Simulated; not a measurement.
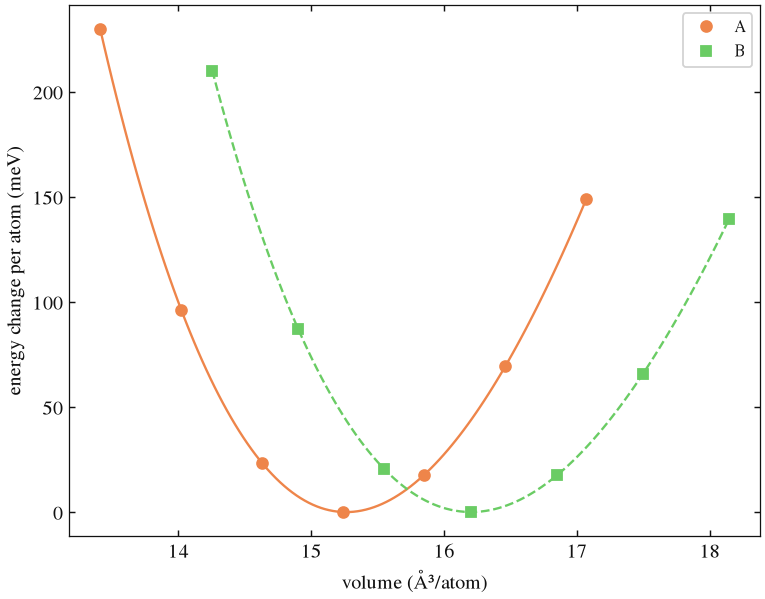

The figure compares two calculations of the energy against volume, each curve from its own zero. The first is for Mo, space group Fm-3m (No. 225).

The cell holds 1 atom.

Method: plane-wave DFT, scalar-relativistic PAW made under PBE with cores redone for the functional, no dispersion; the given relaxed cell is scaled uniformly, energy at zero smearing counts from the unscaled cell, pressure at the given Fermi-Dirac smearing is positive in compression. Level: revPBE, no spin polarisation.

- wave cutoff: 420 eV
- smearing width: 0.1 eV
- k mesh: 15×15×15

In the second, the level changes from revPBE to LDA, each curve being scaled from that level's own relaxed cell.

**Which of A and B is the second calculation, and what did the change do?**

A. The equilibrium volume falls from 16.20 to 15.26 Å³/atom (−5.8 %) and the bulk modulus rises from 232 to 267 GPa (+15 %). As usual, the local density approximation binds more tightly than this gradient-corrected functional.

V0 and the bulk modulus come from third-order Birch–Murnaghan fits.

Timing: 14 timed runs behind this took 0.63 to 1.1 s of wall time each (median 0.73 s), on 2 threads of Arm Neoverse V1 (where recorded). Some hosts were shared, and the program was a development build.
